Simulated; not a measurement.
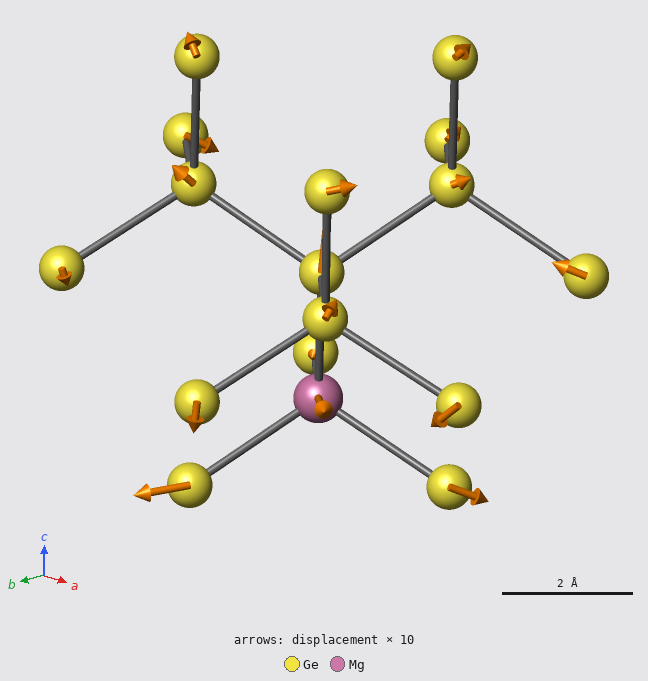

A relaxation of a defect cell of composition Ge₆₃Mg (cell charge −1). The starting structure is drawn; orange arrows show the displacements, 10 times their true length.

A ball-and-stick model of the atoms within 4.2 Å of the atom that moves most (axes of the cell of the calculation (origin shifted)), seen from a free direction.

The calculation used DFT, PBEsol, PAW, plane waves. (plane-wave cutoff 420 eV; k-point mesh 1 × 1 × 1; mesh shifted by (0.25, 0.25, 0.25); collinear spin; atoms relaxed in a fixed cell; force threshold 0.03 eV/Å; at most 80 steps)

What happened in the run?

After 3 geometry steps the energy has fallen by 0.616 eV per cell of the calculation. Largest force component: 0.79 eV/Å at the start, 0.024 eV/Å at the end. The atom that moves furthest is a Ge atom (0.15 Å roughly along [−1 −1 2]). Largest moves by element: Ge 0.15 Å, Mg 0.13 Å. The cell doesn't change. Among the contacts that change: Ge–Mg 2.404 → 2.516 Å, Ge–Mg 2.467 → 2.552 Å, Ge–Ge 2.541 → 2.466 Å, Ge–Ge 2.405 → 2.467 Å. Among the angles between lasting bonds that change: Ge–Ge–Mg 110.9° → 104.4°, Ge–Ge–Ge 108.4° → 113.1°, Ge–Mg–Ge 108.2° → 111.9°.

Limits of the set-up: the cell is charged, on a uniform background, and energies carry no finite-size correction.

Cost: the PBEsol relaxation behind this (64 atoms in its input) needed 14 s of wall time on one NVIDIA GB300 GPU, with 8 threads of Arm Neoverse V2. The command was `dft run in.yaml --threads 8 --pin off --max-ram 118750MiB --runs-dir r --events-out ev --progress --plain --backend cuda --devices 0,`. The host was shared, and the program was a development build.
